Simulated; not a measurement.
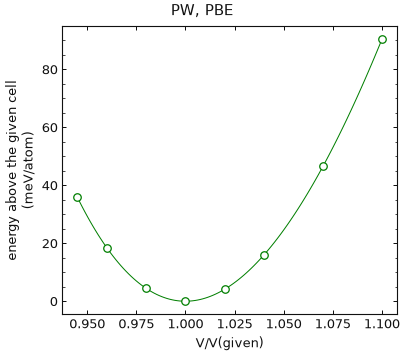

The picture above shows the energy above the given cell against V/V(given) for PW, space group P6_3/mmc (No. 194) (cell built by us, not taken from a database).

Cell as given: a = 3.231 Å, b = 3.231 Å, c = 6.470 Å, α = 90.00°, β = 90.00°, γ = 120.00°; 4 atoms.

Method: plane-wave density functional theory, PAW datasets, Gaussian smearing 0.05 eV: equation of state, the given cell scaled in volume with shape and atoms relaxed at each volume (as far as symmetry leaves them free); third-order Birch-Murnaghan fit. Level: PBE, no spin polarisation.

PAW set soft_2; wave cutoff 420 eV; k mesh 10×10×8.

V(given) is 14.63 Å³/atom.

Give the fitted equation-of-state parameters.

A third-order Birch–Murnaghan fit gives V0 = 14.63 Å³/atom, B0 = 235 GPa and B′ = 4.4.

Is there a gap?

No, the levels on the k mesh show a metal at every point.

Wall-clock times with 4 atoms in the input, where recorded: PBE fixed-volume relaxation (7 runs), 17 to 21 s each; PBE single point, 44 s. They ran on 2 threads (processor not recorded). The times give a sense of scale, and aren't a controlled comparison. The program was a development build.
